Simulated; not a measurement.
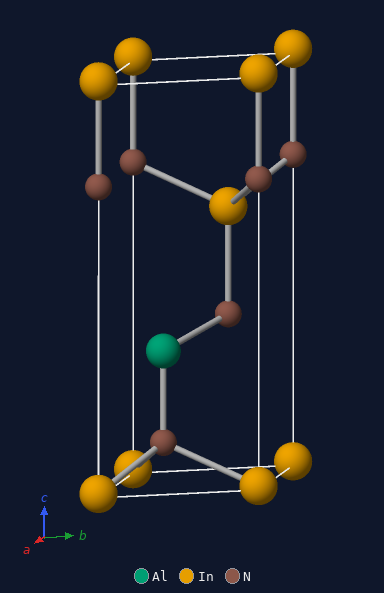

An orthographic ball-and-stick view of the structure, slightly off an axis. The conventional unit cell is outlined; an atom on or near a face, edge or corner is repeated at each equivalent position. Cell: a = 3.41 Å, b = 3.41 Å, c = 8.45 Å, α = 90.00°, β = 90.00°, γ = 120.00°.

Provenance: a structure type filled with these elements by a generator (whether the compound takes this form wasn't checked). Earlier steps of the study may have refined or changed the cell and positions. It was run through an electronic-structure code as a DFT input.

What can be read from this drawing?

The compound is AlIn₂N₃. It belongs to space group P3m1 (No. 156) and has a primitive hexagonal lattice. Counting shared atoms by their share gives 1 Al, 2 In, 3 N, or 6 atoms. Each Al atom is coordinated by four N in a distorted tetrahedral arrangement at about 1.9 to 2.0 Å. Each In atom has four N in a tetrahedral arrangement at about 2.1 to 2.2 Å around it. N takes three kinds of site: 1a with four In in a tetrahedral arrangement at about 2.1 Å; 1b with three Al and one In in a distorted tetrahedral arrangement (about 2.0 Å to Al, 2.2 Å to In); 1c with three In and one Al in a distorted tetrahedral arrangement (about 2.1 Å to In, 1.9 Å to Al). The bonds build a three-dimensional framework.

Level of theory and settings: DFT PBE, scalar-relativistic, plane waves, PAW, plane waves to 420 eV, k-grid 12×12×4, Gaussian smearing of 0.01 eV, no spin polarisation.

Does it come out as a metal, or with a gap?

A semiconductor at this level, with a gap of 0.27 eV, direct.

How charged are the atoms, by the Bader scheme?

Al +2.37 e; In +1.40 to +1.46 e; N -2.09 to -1.45 e.

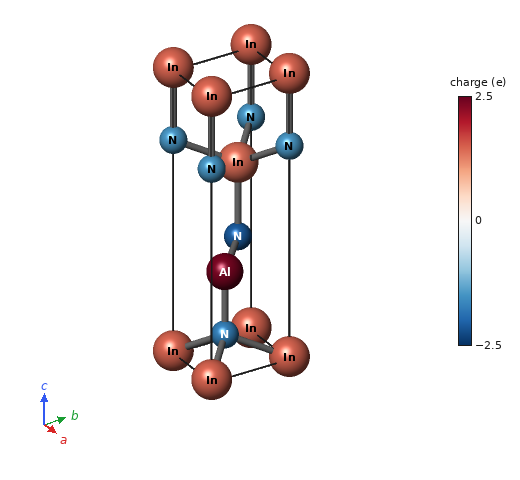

The atoms coloured by those charges. The run's cell of 6 atoms is drawn.

Does the calculation find this structure at rest?

Yes. The largest force is 0.01 eV/Å. The pressure is 0.0 GPa, close to zero.

The PBE single point behind this (6 atoms in its input) took 5.5 min of wall time on one thread of AMD EPYC (Zen 3), with a peak memory of 0.53 GiB. Launch command: `dft run input.yaml --threads 1 --pin off --max-ram 2560MiB --backend cpu --events-out ev --progress --plain --runs-dir out`. The host was shared, and the program was a development build.
